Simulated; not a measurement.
**Geometry relaxation of Ga$_{2}$O$_{3}$ (part 2 of 2)**

Ga$_{2}$O$_{3}$ (R-3c, 10 atoms in the cell); DFT, PBEsol, plane waves, PAW, no spin polarisation; cutoff 420 eV, 6×6×6 k-mesh, Fermi–Dirac smearing of 0.02 eV. The structure was built on a prototype by a generator. The geometry comes from this level: PBE.

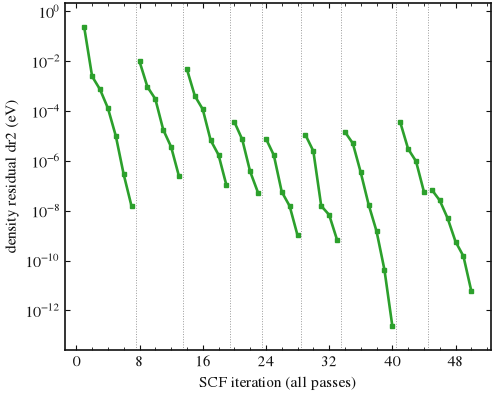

Convergence of the self-consistent field: density residual dr2 against the SCF iteration. The dotted lines part the SCF passes of the relaxation: geometry steps, rejected trials and re-solves on a re-selected basis. The 9 passes take 4 to 7 iterations each, 50 in all.

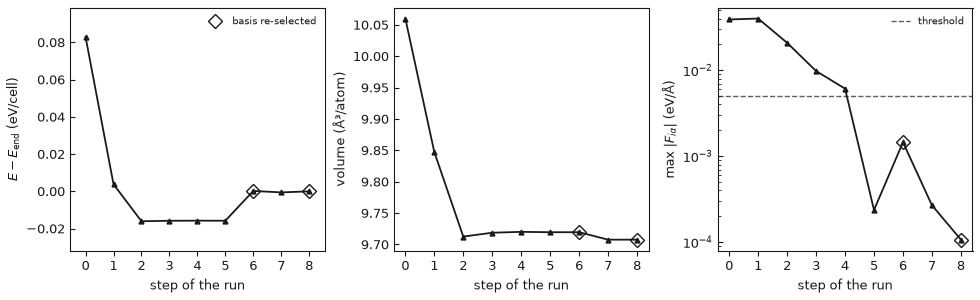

Progress of the relaxation, step by step (the first geometry is step 0 here and step 1 in the log).

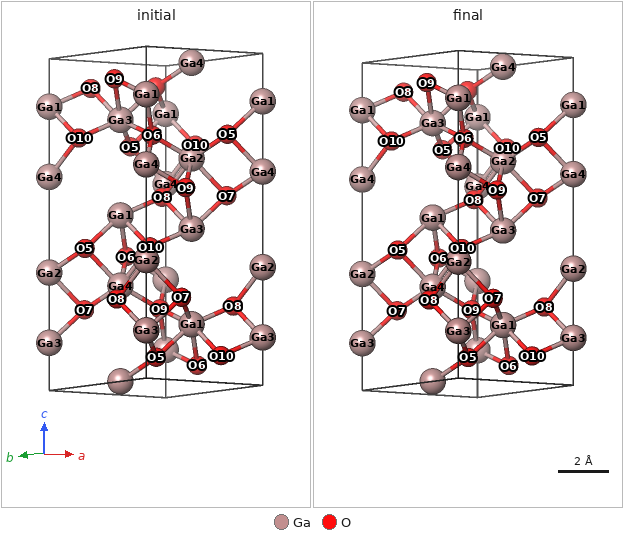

Before (left) and after (right) the relaxation, at one scale (ball-and-stick view of the cell 3 times as large as that of the calculation, set on its symmetry axes, seen at an oblique angle). The atoms keep their places relative to the cell (all moves are under 0.005 Å). Cell: a = b 5.058 → 5.000 Å (−1.1 %), c 13.623 → 13.449 Å (−1.3 %). Volume −3.5 %. Among the contacts that change: Ga1–O10 2.105 → 2.077 Å, Ga1–O7 1.952 → 1.931 Å. The space group stays R-3c (No. 167). After 6 geometry steps the energy has fallen by 83.5 meV per cell of the calculation. Largest force component: 0.039 eV/Å at the start, 0.00011 eV/Å at the end. The pressure goes from −7.25 to −0.01 GPa. 1 further SCF at an unchanged geometry re-selected the plane-wave basis for the new cell. The energy change given includes the shifts at the re-selections in mid-walk, which come without any move. A last SCF at the same geometry on a re-selected plane-wave basis shifts the energy by +0.6 meV per cell of the calculation. (Atoms are counted from 1 in the order of the input.)

```
basis re-selected at this cell: Δ(F+E_penalty+E_count) = +5.564e-4 eV, ΔP = -0.006 GPa vs the last step (what re-selecting the basis moved, of the pressure what is left beyond the Pulay correction that the steps carried, after the strain that the cell walked since its last selection, with what the two solves' SCF thresholds leave and, on support functions, any second-order correction that the steps lacked; it is no measure of the basis error at this ecutwfc). This SCF's stress stands 1.28e-2 GPa from its target on what of the cell is left free (relax.cell.stress_tol is 5.00e-2 GPa) and its largest allowed force component is 1.07e-4 eV/Å (relax.f_tol is 5.00e-3 eV/Å): within both
SCF converged after 6 iterations
Free energy (F): -18341.756051 eV
Harris-Foulkes:  -18341.756051 eV  (|F-HF|=3.64e-12)
Internal energy: -18341.756051 eV  (E = F + TS)
E sigma→0 (E₀):  -18341.756051 eV
Fermi energy:    10.360131 eV
--- Per-component energies (eV) ---
  E_band       = -5.641318
  E_kinetic    = 1518.879310
  E_local      = -8529.892836  (includes V_loc(G=0)·N_el)
  E_nonlocal   = 2029.022276
  E_hartree    = 3846.399622
  E_xc         = -705.550312
  E_vxc        = -788.037266  (∫ρ·V_xc dr)
  E_paw        = -8753.098639  (= ΣΔE_a)
  E_vpaw       = -1928.426356  (= ΣTr[D̂ρ^β])
  E_aug_tail   = 0.014501  (compensation charges beyond the density's cutoff)
  E_ewald      = -7751.193612
  E_core_change = 3.663639  (= ΣΔE_core)
  E_smearing   = -0.000000  (= −TS)
  E_closure    = 0.000000  (closes the sum)
  Σ components = -18341.756051   (vs F -18341.756051, Δ=0.00e0)
--- Forces (eV/Å), atoms counted from 1 ---
  atom   1  Ga     0.00000000    -0.00000000    -0.00010691
  atom   2  Ga    -0.00000000    -0.00000000    -0.00010691
  atom   3  Ga    -0.00000000     0.00000000     0.00010691
  atom   4  Ga     0.00000000     0.00000000     0.00010691
  atom   5  O      0.00002741    -0.00000000    -0.00000000
  atom   6  O     -0.00001371    -0.00002374     0.00000000
  atom   7  O     -0.00002741     0.00000000     0.00000000
  atom   8  O      0.00001371    -0.00002374     0.00000000
  atom   9  O      0.00001371     0.00002374    -0.00000000
  atom  10  O     -0.00001371     0.00002374    -0.00000000
  max |Σ_I F_I| component: 1.16e-17 eV/Å
--- Stress (GPa, compression-positive) ---
       -0.009406      -0.000000      -0.000000
       -0.000000      -0.009406      -0.000000
       -0.000000      -0.000000      -0.012834
  P = ⅓ Tr σ = -0.0105 GPa (-0.105 kbar)
--- Relaxed structure (7 steps of the walk, 7 accepted, 2 SCFs on fresh bases) ---
  F+E_penalty+E_count = -18341.75605120 eV   max|allowed force component| = 1.069e-4 eV/Å   (the final SCF, on the basis selected at the relaxed cell)
  cell:  # Å, volume = 97.0767 Å³
    - [2.500208757942741, 1.4434961994449547, 4.48303004978776]
    - [-2.500208757942741, 1.4434961994449547, 4.48303004978776]
    - [3.31489743567977e-34, -2.886992398840549, 4.483030049803655]
  atoms:
    - { symbol: Ga, position: [0.8557024654904618, 0.8557024654904618, 0.8557024654904619] }
    - { symbol: Ga, position: [0.35570246549046175, 0.35570246549046175, 0.35570246549046175] }
    - { symbol: Ga, position: [0.14429753450953828, 0.14429753450953828, 0.1442975345095383] }
    - { symbol: Ga, position: [0.6442975345095383, 0.6442975345095383, 0.6442975345095383] }
    - { symbol: O, position: [0.44721489692266725, 0.05278510307733281, 0.7500000000000002] }
    - { symbol: O, position: [0.05278510307733275, 0.75, 0.4472148969226673] }
    - { symbol: O, position: [0.5527851030773329, 0.9472148969226674, 0.25000000000000006] }
    - { symbol: O, position: [0.25, 0.5527851030773328, 0.9472148969226675] }
    - { symbol: O, position: [0.9472148969226675, 0.25000000000000006, 0.552785103077333] }
    - { symbol: O, position: [0.7500000000000002, 0.44721489692266747, 0.05278510307733292] }
```

### Trajectory as extended XYZ (Å, eV, eV/Å), 9 frames, from step=1 to step=9
```
10
Lattice="2.5289 1.4601 4.5410 -2.5289 1.4601 4.5410 0.0000 -2.9201 4.5410" Properties=species:S:1:pos:R:3:forces:R:3 step=1 energy=-18341.67316 pressure_GPa=-7.25
Ga    0.0000    0.0000   11.6591    0.0000   0.0000  -0.0390
Ga    0.0000    0.0000    4.8476    0.0000   0.0000  -0.0390
Ga    0.0000    0.0000    1.9639    0.0000   0.0000   0.0390
Ga    0.0000    0.0000    8.7754    0.0000   0.0000   0.0390
O     0.9957   -1.4601    5.6763    0.0364   0.0000   0.0000
O    -1.7623   -0.1323    5.6763   -0.0182  -0.0315   0.0000
O    -0.9957    1.4601    7.9468   -0.0364   0.0000   0.0000
O    -0.7666   -1.5923    7.9468    0.0182  -0.0315   0.0000
O     1.7623    0.1323    7.9468    0.0182   0.0315   0.0000
O     0.7666    1.5923    5.6763   -0.0182   0.0315   0.0000
10
Lattice="2.5135 1.4511 4.4997 -2.5135 1.4511 4.4997 0.0000 -2.9023 4.4997" Properties=species:S:1:pos:R:3:forces:R:3 step=2 energy=-18341.75224 pressure_GPa=-2.92
Ga    0.0000    0.0000   11.5556    0.0000   0.0000  -0.0400
Ga    0.0000    0.0000    4.8061    0.0000   0.0000  -0.0400
Ga    0.0000    0.0000    1.9435    0.0000   0.0000   0.0400
Ga    0.0000    0.0000    8.6930    0.0000   0.0000   0.0400
O     0.9928   -1.4511    5.6246   -0.0093   0.0000   0.0000
O    -1.7531   -0.1342    5.6246    0.0047   0.0081   0.0000
O    -0.9928    1.4511    7.8745    0.0093   0.0000   0.0000
O    -0.7603   -1.5854    7.8745   -0.0047   0.0081   0.0000
O     1.7531    0.1342    7.8745   -0.0047  -0.0081   0.0000
O     0.7603    1.5854    5.6246    0.0047  -0.0081   0.0000
10
Lattice="2.5002 1.4435 4.4852 -2.5002 1.4435 4.4852 0.0000 -2.8870 4.4852" Properties=species:S:1:pos:R:3:forces:R:3 step=3 energy=-18341.77210 pressure_GPa=0.17
Ga    0.0000    0.0000   11.5155    0.0000   0.0000  -0.0209
Ga    0.0000    0.0000    4.7878    0.0000   0.0000  -0.0209
Ga    0.0000    0.0000    1.9400    0.0000   0.0000   0.0209
Ga    0.0000    0.0000    8.6677    0.0000   0.0000   0.0209
O     0.9868   -1.4435    5.6065   -0.0036   0.0000   0.0000
O    -1.7435   -0.1328    5.6065    0.0018   0.0031   0.0000
O    -0.9868    1.4435    7.8491    0.0036   0.0000   0.0000
O    -0.7567   -1.5763    7.8491   -0.0018   0.0031   0.0000
O     1.7435    0.1328    7.8491   -0.0018  -0.0031   0.0000
O     0.7567    1.5763    5.6065    0.0018  -0.0031   0.0000
10
Lattice="2.5013 1.4441 4.4841 -2.5013 1.4441 4.4841 0.0000 -2.8883 4.4841" Properties=species:S:1:pos:R:3:forces:R:3 step=4 energy=-18341.77185 pressure_GPa=0.01
Ga    0.0000    0.0000   11.5121    0.0000   0.0000  -0.0098
Ga    0.0000    0.0000    4.7859    0.0000   0.0000  -0.0098
Ga    0.0000    0.0000    1.9404    0.0000   0.0000   0.0098
Ga    0.0000    0.0000    8.6666    0.0000   0.0000   0.0098
O     0.9865   -1.4441    5.6052    0.0062   0.0000   0.0000
O    -1.7439   -0.1322    5.6052   -0.0031  -0.0054   0.0000
O    -0.9865    1.4441    7.8473   -0.0062   0.0000   0.0000
O    -0.7574   -1.5764    7.8473    0.0031  -0.0054   0.0000
O     1.7439    0.1322    7.8473    0.0031   0.0054   0.0000
O     0.7574    1.5764    5.6052   -0.0031   0.0054   0.0000
10
Lattice="2.5012 1.4441 4.4852 -2.5012 1.4441 4.4852 0.0000 -2.8881 4.4852" Properties=species:S:1:pos:R:3:forces:R:3 step=5 energy=-18341.77179 pressure_GPa=-0.02
Ga    0.0000    0.0000   11.5144    0.0000   0.0000  -0.0061
Ga    0.0000    0.0000    4.7866    0.0000   0.0000  -0.0061
Ga    0.0000    0.0000    1.9413    0.0000   0.0000   0.0061
Ga    0.0000    0.0000    8.6692    0.0000   0.0000   0.0061
O     0.9865   -1.4441    5.6066    0.0035   0.0000   0.0000
O    -1.7438   -0.1323    5.6066   -0.0017  -0.0030   0.0000
O    -0.9865    1.4441    7.8492   -0.0035   0.0000   0.0000
O    -0.7573   -1.5764    7.8492    0.0017  -0.0030   0.0000
O     1.7438    0.1323    7.8492    0.0017   0.0030   0.0000
O     0.7573    1.5764    5.6066   -0.0017   0.0030   0.0000
10
Lattice="2.5011 1.4440 4.4854 -2.5011 1.4440 4.4854 0.0000 -2.8880 4.4854" Properties=species:S:1:pos:R:3:forces:R:3 step=6 energy=-18341.77183 pressure_GPa=0.00
Ga    0.0000    0.0000   11.5142    0.0000   0.0000   0.0002
Ga    0.0000    0.0000    4.7862    0.0000   0.0000   0.0002
Ga    0.0000    0.0000    1.9419    0.0000   0.0000  -0.0002
Ga    0.0000    0.0000    8.6699    0.0000   0.0000  -0.0002
O     0.9866   -1.4440    5.6067    0.0000   0.0000   0.0000
O    -1.7438   -0.1324    5.6067    0.0000   0.0000   0.0000
O    -0.9866    1.4440    7.8494    0.0000   0.0000   0.0000
O    -0.7573   -1.5764    7.8494    0.0000   0.0000   0.0000
O     1.7438    0.1324    7.8494    0.0000   0.0000   0.0000
O     0.7573    1.5764    5.6067    0.0000   0.0000   0.0000
10
Lattice="2.5011 1.4440 4.4854 -2.5011 1.4440 4.4854 0.0000 -2.8880 4.4854" Properties=species:S:1:pos:R:3:forces:R:3 step=7 energy=-18341.75583 pressure_GPa=-0.28
Ga    0.0000    0.0000   11.5142    0.0000   0.0000   0.0012
Ga    0.0000    0.0000    4.7862    0.0000   0.0000   0.0012
Ga    0.0000    0.0000    1.9419    0.0000   0.0000  -0.0012
Ga    0.0000    0.0000    8.6699    0.0000   0.0000  -0.0012
O     0.9866   -1.4440    5.6067   -0.0015   0.0000   0.0000
O    -1.7438   -0.1324    5.6067    0.0007   0.0013   0.0000
O    -0.9866    1.4440    7.8494    0.0015   0.0000   0.0000
O    -0.7573   -1.5764    7.8494   -0.0007   0.0013   0.0000
O     1.7438    0.1324    7.8494   -0.0007  -0.0013   0.0000
O     0.7573    1.5764    5.6067    0.0007  -0.0013   0.0000
10
Lattice="2.5002 1.4435 4.4830 -2.5002 1.4435 4.4830 0.0000 -2.8870 4.4830" Properties=species:S:1:pos:R:3:forces:R:3 step=8 energy=-18341.75661 pressure_GPa=-0.00
Ga    0.0000    0.0000   11.5084    0.0000   0.0000  -0.0003
Ga    0.0000    0.0000    4.7839    0.0000   0.0000  -0.0003
Ga    0.0000    0.0000    1.9407    0.0000   0.0000   0.0003
Ga    0.0000    0.0000    8.6652    0.0000   0.0000   0.0003
O     0.9862   -1.4435    5.6038    0.0001   0.0000   0.0000
O    -1.7432   -0.1323    5.6038    0.0000  -0.0001   0.0000
O    -0.9862    1.4435    7.8453   -0.0001   0.0000   0.0000
O    -0.7570   -1.5758    7.8453    0.0000  -0.0001   0.0000
O     1.7432    0.1323    7.8453    0.0000   0.0001   0.0000
O     0.7570    1.5758    5.6038    0.0000   0.0001   0.0000
10
Lattice="2.5002 1.4435 4.4830 -2.5002 1.4435 4.4830 0.0000 -2.8870 4.4830" Properties=species:S:1:pos:R:3:forces:R:3 step=9 energy=-18341.75605 pressure_GPa=-0.01
Ga    0.0000    0.0000   11.5084    0.0000   0.0000  -0.0001
Ga    0.0000    0.0000    4.7839    0.0000   0.0000  -0.0001
Ga    0.0000    0.0000    1.9407    0.0000   0.0000   0.0001
Ga    0.0000    0.0000    8.6652    0.0000   0.0000   0.0001
O     0.9862   -1.4435    5.6038    0.0000   0.0000   0.0000
O    -1.7432   -0.1323    5.6038    0.0000   0.0000   0.0000
O    -0.9862    1.4435    7.8453    0.0000   0.0000   0.0000
O    -0.7570   -1.5758    7.8453    0.0000   0.0000   0.0000
O     1.7432    0.1323    7.8453    0.0000   0.0000   0.0000
O     0.7570    1.5758    5.6038    0.0000   0.0000   0.0000
```

The run was set up as follows.

### The input
```yaml
crystal:
  lattice:
    - [2.5288850112, 1.460052442, 4.5410089292]
    - [-2.5288850112, 1.460052442, 4.5410089292]
    - [0.0, -2.9201048839, 4.5410089292]
  atoms:
    - { symbol: Ga, position: [0.8558408841, 0.8558408841, 0.8558408841] }
    - { symbol: Ga, position: [0.3558408841, 0.3558408841, 0.3558408841] }
    - { symbol: Ga, position: [0.1441591159, 0.1441591159, 0.1441591159] }
    - { symbol: Ga, position: [0.6441591159, 0.6441591159, 0.6441591159] }
    - { symbol: O, position: [0.4468690112, 0.0531309888, 0.75] }
    - { symbol: O, position: [0.0531309888, 0.75, 0.4468690112] }
    - { symbol: O, position: [0.5531309888, 0.9468690112, 0.25] }
    - { symbol: O, position: [0.25, 0.5531309888, 0.9468690112] }
    - { symbol: O, position: [0.9468690112, 0.25, 0.5531309888] }
    - { symbol: O, position: [0.75, 0.4468690112, 0.0531309888] }
kpoints:
  mp_grid: { grid: [6, 6, 6] }
hamiltonian:
  xc: pbesol
scf:
  occupations: { method: fermi_dirac, width: 0.02 }
relax:
  f_tol: 0.005
  cell: {}
```

Command:
```bash
dft run input.yaml --threads 4 --pin off --max-ram 7372MiB --backend cpu --events-out ev --progress --plain --runs-dir out
```

### Key numbers

- outcome: converged
- space group (tolerance 0.01 Å): R-3c (167)
- electrons treated: 88
- free energy: −18341.7561 eV
- Fermi energy: 10.360 eV
- pressure: −0.01 GPa
- final volume: 97.08 Å³
- largest force (length of the vector) at the end: under 0.001 eV/Å
- final cell: a = 5.332 Å, b = 5.332 Å, c = 5.332 Å, α = 55.92°, β = 55.92°, γ = 55.92°
- hardware: 4 threads of Intel Xeon (Granite Rapids), 128 GiB of memory available, shared host
- wall time: 11 s (CPU time 39 s)
- peak memory: 0.57 GiB
